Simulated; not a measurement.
System: Mo.

Method: a formula put on the sites of a structure type, uncorrected energy per atom over the elements' standard states (H N O F Cl as gases), plane-wave PAW DFT, cell and atoms relaxed at 0 K and 0 GPa, spin start parallel or as listed, metals to 4 meV/atom. Level: r2SCAN, no spin polarisation.

wave cutoff 500 eV.

The names give the starting types; a cell can relax into another structure.

What does the calculation give for the energy above the element's standard state of each starting structure type? The cases: omega type; diamond type; black phosphorus type.

The lowest is omega type, at 0.450 eV/atom; the next, black phosphorus type, is 0.127 eV/atom higher. In rising order: omega type (0.450), black phosphorus type (0.577), diamond type (2.349), in eV/atom. The volume per atom, in Å³, is 15.93 for omega type, 22.53 for diamond type and 16.27 for black phosphorus type. The final space group number is 191 for omega type, 227 for diamond type and 69 for black phosphorus type.

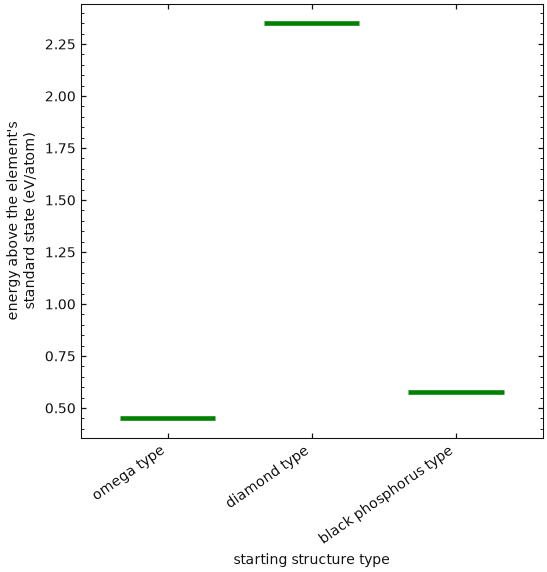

Time and hardware: 3 timed runs behind this (r2SCAN cell relaxation; inputs of 2 to 3 atoms) took 30 to 93 s of wall time each, on 1 to 4 threads (processor not recorded). The program was a development build.
